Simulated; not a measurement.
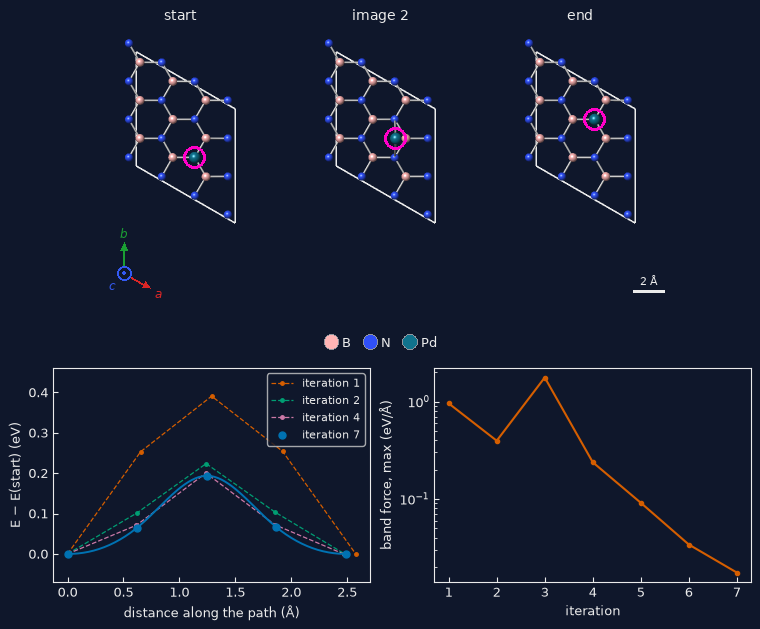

A nudged-elastic-band calculation for Pd on hBN monolayer (19 atoms in the cell). Images are numbered from 0 (start) to 4 (end). The plot follows the band through its iterations. Style: ball-and-stick. Shown: the simulation cell, with the vacuum cut short (origin moved), along the c axis. The moving atom is ringed, with any periodic copies. Bonds to atoms that aren't drawn are left out.

Method: DFT PBE, scalar-relativistic, plane waves, PAW. Set-up: plane-wave cutoff 420 eV; k-point mesh 2 × 2 × 1; Fermi-Dirac smearing 0.02 eV; 3 movable images; climbing image; force threshold 0.03 eV/Å; iteration limit 46; starting path by image-dependent pair potential.

Judge this run.

The run is converged, with reservations. The band converged in 7 iterations. The largest component of the band force went from 0.96 to 0.018 eV/Å. The climbing image converged on the top of the path. A check of its curvatures didn't confirm a first-order saddle. The first iteration put the highest image at 0.391 eV. The barrier is about 0.194 eV in both directions, with image 2 at the top; the ends have the same energy.

Limits of the set-up: the periodic images lie only 7.5 Å apart, so the values are limited by the cell's size.

The run took 11 min on 1 thread of Intel(R) Xeon(R) Processor @ 2.50GHz (Skylake/Cascade Lake), on a shared host, peak memory 0.97 GiB.
